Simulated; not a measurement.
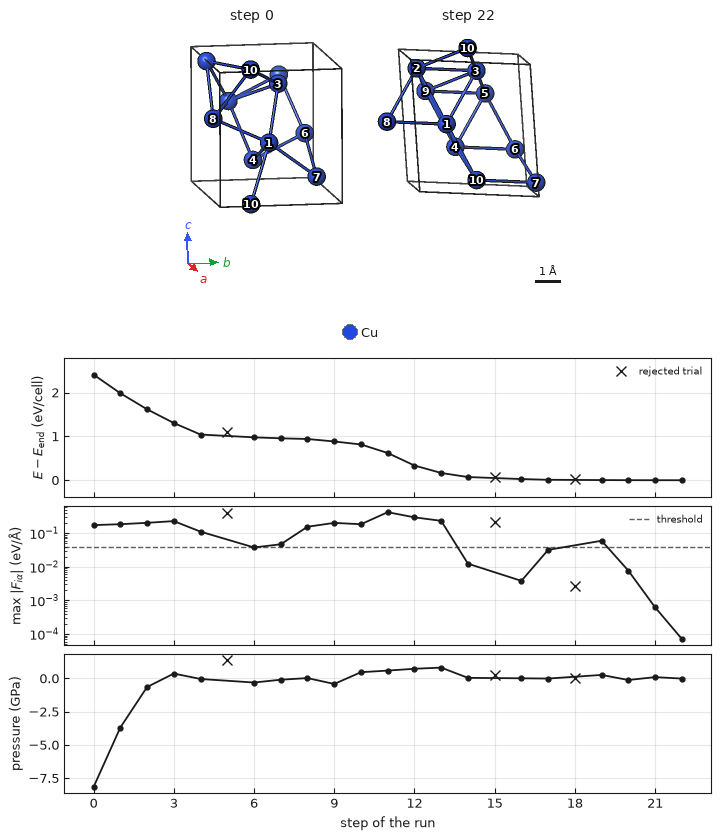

First and last geometry of a relaxation of an amorphous cell of composition Cu (coarse preliminary run), with the history of the run. The picture is a ball-and-stick view of the cell of the calculation, seen slightly off an axis.

Case: atoms packed at random at 1.16 times the crystal's volume.

All numbers below come from DFT PBE, scalar-relativistic, plane waves, PAW.

Input file:
```yaml
crystal:
  lattice:
    - [4.957908, -0.078962, -0.036327]
    - [-0.078962, 5.074606, -0.070709]
    - [-0.036327, -0.070709, 5.514856]
  atoms:
    - { symbol: Cu, position: [0.7989801657, 0.4511930087, 0.4283376349] }
    - { symbol: Cu, position: [0.4201972803, 0.0259022041, 0.9721517078] }
    - { symbol: Cu, position: [0.5597497933, 0.5806994227, 0.8157192978] }
    - { symbol: Cu, position: [0.3351815821, 0.4241633836, 0.2095904038] }
    - { symbol: Cu, position: [0.0668641346, 0.702580202, 0.7834985343] }
    - { symbol: Cu, position: [0.2914323487, 0.8591162359, 0.3896274293] }
    - { symbol: Cu, position: [0.8276337653, 0.8320866177, 0.1708801977] }
    - { symbol: Cu, position: [0.7324572098, 0.0069016608, 0.6052826113] }
    - { symbol: Cu, position: [0.2064166484, 0.2573774178, 0.6270661257] }
    - { symbol: Cu, position: [0.8941567176, 0.2763779657, 0.9939352215] }
  symmetry: { detect: false }
basis:
  ecutwfc: 420
kpoints:
  mp_grid: { grid: [3, 3, 3], shift: [0.0, 0.0, 0.0] }
hamiltonian:
  xc: pbe
scf:
  occupations: { method: gaussian, width: 0.1 }
  lower_state_search: "off"
output:
  forces: true
  stress: true
  eigenvalues: true
relax:
  adjacent_minimum: "off"
  f_tol: 0.04
  max_steps: 70
  cell: { stress_tol: 0.3 }
```

Run as
```bash
dft run input.yaml --threads 2 --pin off --max-ram 5120MiB --backend cpu --events-out ev --progress --plain --runs-dir out
```

Q: Did the run converge, and what did it change?

A: The run was cut off at its time limit before the program reported convergence, but its last step already meets the force threshold: the largest component is under 0.0001 eV/Å against 0.04 eV/Å. The pressure is within 0.01 GPa of its target. The largest moves relative to the cell, 1.14 Å, are those of Cu8 and Cu10. Cu8 goes along [0 −2 −1]. Cell: a 4.959 → 4.405 Å (−11.2 %), b 5.076 → 5.177 Å (+2.0 %), c 5.515 → 5.612 Å (+1.7 %), α 91.5° → 102.6°, β 90.8° → 77.1°, γ 91.8° → 105.4°. Volume −14.5 %. Some distances before and after: Cu8–Cu10 5.039 → 2.561 Å, Cu1–Cu7 2.440 → 4.462 Å, Cu2–Cu9 4.488 → 2.592 Å, Cu8–Cu10 (another image) 2.620 → 4.421 Å. New near contacts form, among them: Cu1–Cu2 (4.17 → 2.56 Å), Cu1–Cu6 (3.84 → 2.56 Å), Cu1–Cu7 (another periodic image) (3.41 → 2.56 Å), Cu1–Cu9 (3.29 → 2.59 Å). Near contacts open, among them: Cu1–Cu7 (2.44 → 4.46 Å), Cu8–Cu10 (2.62 → 4.42 Å). The energy falls by 2.409 eV per cell of the calculation in 19 accepted moves (22 points after the start). The largest force component goes from 0.17 to under 0.0001 eV/Å. Pressure: −8.16 GPa at the start and −0.01 GPa at the end. The line search rejected the trial steps at points 5, 15, 18 of the run, counted from 0. The program noted that the start was displaced slightly to test its symmetry. The run took 11 min on 2 threads of Intel(R) Xeon(R) Processor @ 2.50GHz (Skylake/Cascade Lake), on a shared host, peak memory 0.67 GiB.

| step | E − E(0), meV/atom | largest force component, eV/Å | pressure, GPa | volume, Å³/atom | note |
| --- | --- | --- | --- | --- | --- |
| 0 | 0.00 | 0.1749 | -8.16 | 13.868 |  |
| 1 | -42.40 | 0.1863 | -3.69 | 13.153 |  |
| 2 | -79.04 | 0.2045 | -0.65 | 12.738 |  |
| 3 | -110.33 | 0.2302 | 0.37 | 12.531 |  |
| 4 | -136.65 | 0.1117 | -0.04 | 12.465 |  |
| 5 | -130.45 | 0.4147 | 1.37 | 12.235 | rejected |
| 6 | -143.04 | 0.0379 | -0.30 | 12.421 |  |
| 7 | -145.29 | 0.0470 | -0.09 | 12.378 |  |
| 8 | -146.83 | 0.1564 | 0.03 | 12.290 |  |
| 9 | -152.46 | 0.2038 | -0.41 | 12.257 |  |
| 10 | -159.32 | 0.1857 | 0.47 | 12.154 |  |
| 11 | -178.76 | 0.4240 | 0.59 | 12.073 |  |
| 12 | -207.32 | 0.2980 | 0.73 | 11.894 |  |
| 13 | -224.34 | 0.2348 | 0.82 | 11.837 |  |
| 14 | -233.60 | 0.0125 | 0.05 | 11.890 |  |
| 15 | -233.05 | 0.2197 | 0.23 | 11.862 | rejected |
| 16 | -238.21 | 0.0038 | 0.01 | 11.893 |  |
| 17 | -239.88 | 0.0321 | -0.01 | 11.870 |  |
| 18 | -239.02 | 0.0028 | 0.05 | 11.867 | rejected |
| 19 | -240.54 | 0.0600 | 0.27 | 11.837 |  |
| 20 | -240.77 | 0.0077 | -0.11 | 11.859 |  |
| 21 | -240.86 | 0.0006 | 0.10 | 11.849 |  |
| 22 | -240.87 | 0.0001 | -0.01 | 11.854 |  |

Limits of the set-up: the k-point mesh may be coarse for a cell with partly filled bands; the periodic images lie only 5.0 Å apart, so the values are limited by the cell's size.
